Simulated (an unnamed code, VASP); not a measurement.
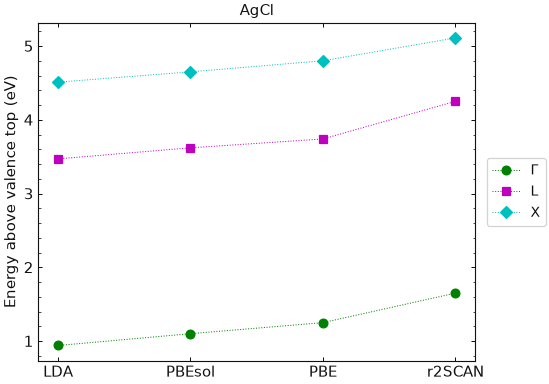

Lowest conduction level at each named k point, counted from the valence-band top at Γ, by several methods on one cell of zincblende AgCl, space group F-43m (No. 216), 2 atoms in the primitive cell, relaxed with r2SCAN; cubic a = 5.987 Å. All runs are without spin-orbit coupling and carry no moments.

```csv
method,program,Γ (eV),L (eV),X (eV)
LDA,unnamed code,0.94,3.47,4.51
PBEsol,VASP,1.10,3.62,4.65
PBE,unnamed code,1.25,3.74,4.80
r2SCAN,unnamed code,1.65,4.25,5.11
```

> Estimate the PBE0 values. It was run as: PBE0, unnamed-code PAW set, 6×6×6 k mesh, 420 eV cutoff, fixed occupations (unnamed code).

Exact exchange opens the gap over the semilocal values shown, the highest of which is 1.65 eV (r2SCAN) at Γ. PBE0 gives 3.43 eV at Γ, 6.08 eV at L and 6.88 eV at X, which is +2.18 eV from PBE at Γ.

> Does PBE0 shift these levels rigidly from PBE?

The shifts are +2.18 eV at Γ, +2.34 eV at L and +2.08 eV at X, and at points that aren't plotted +2.35 eV (K) and +2.59 eV (W): over the named points that both runs hold, a spread of 0.51 eV on a mean of 2.31 eV, so one shift doesn't describe them.

> How do the methods rank at Γ?

From low to high: LDA 0.94, PBEsol 1.10, PBE 1.25, r2SCAN 1.65, PBE0 3.43 eV.

Settings. LDA: unnamed-code PAW set, 8×8×8 k mesh, 420 eV cutoff, fixed occupations (unnamed code). PBEsol: VASP PAW recommended PBE set, 8×8×8 k mesh, 520 eV cutoff, Gaussian smearing of 0.01 eV (VASP). PBE: unnamed-code PAW set, 8×8×8 k mesh, 420 eV cutoff, Fermi-Dirac smearing of 0.02 eV (unnamed code). r2SCAN: unnamed-code PAW set, 8×8×8 k mesh, 500 eV cutoff, fixed occupations (unnamed code).

These are five of the 8 methods that were run on this cell. The runs come from different programs and meshes, which adds differences of its own. The usual form of AgCl is rocksalt. LDA, PBEsol, r2SCAN and PBE0: the PAW data sets were made with another functional. LDA, GGA and most meta-GGA functionals understate gaps. PBE0: the k mesh is thin for exact exchange.

Wall times: LDA single point in the unnamed code, 2.1 s on 2 threads; PBE band structure in the unnamed code, 2.7 s on 2 threads; r2SCAN single point in the unnamed code, 4.7 s on 2 threads; PBE0 single point in the unnamed code, 59 s on 2 threads. They ran on Arm Neoverse V1 or Intel Xeon Platinum 8488C. The hosts were shared, and the unnamed code was a development build.
